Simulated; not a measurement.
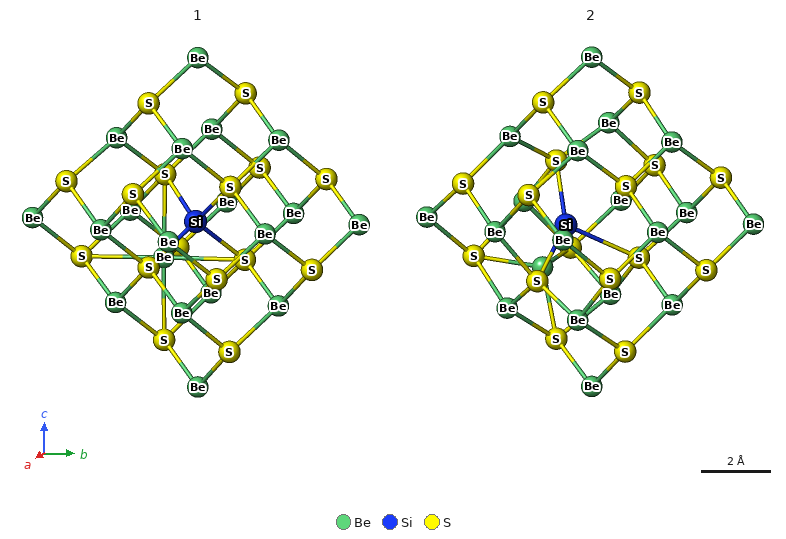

Two geometries of a defect cell of composition Be32SiS32, drawn at one scale. One is the start of a relaxation, the other its converged end. Style: ball-and-stick. Shown: the atoms within 5.0 Å of the atom that moves most (axes of the cell of the calculation (origin shifted)), slightly off an axis.

Level of theory: DFT, PBEsol, PAW, plane waves. (plane-wave cutoff 420 eV; k-point mesh 1 × 1 × 1; mesh shifted by (0.25, 0.25, 0.25); no spin polarisation; atoms relaxed in a fixed cell; force threshold 0.03 eV/Å; at most 80 steps)

Question: Which one is relaxed?

Answer: Structure 2 is the relaxed one. The energy falls by 3.846 eV per cell of the calculation in 10 accepted moves (12 points after the start). The largest force component goes from 2.5 to 0.011 eV/Å. The line search rejected the trial steps at points 6, 11 of the run, counted from 0. The atom that moves furthest is the Si atom (0.73 Å roughly along [−1 −3 −1]). By element the largest moves are Si 0.73 Å, Be 0.67 Å, S 0.54 Å. The lattice vectors keep their values. Near-neighbour distances that change, for instance: Be–S 2.409 → 3.159 Å, Be–S 2.443 → 3.159 Å, S–Si 2.094 → 2.773 Å, Be–S 2.402 → 2.974 Å. Near contacts open: Be–S (2.41 → 3.16 Å), S–Si (2.09 → 2.77 Å). Bond angles that change, for instance: S–Si–S 112.3° → 151.4°, Be–S–Si 110.9° → 87.0°, Be–S–Si 108.7° → 86.9°. Cost: 55 s on 8 threads of Intel(R) Xeon(R) Platinum 8488C, peak memory 1.5 GiB.
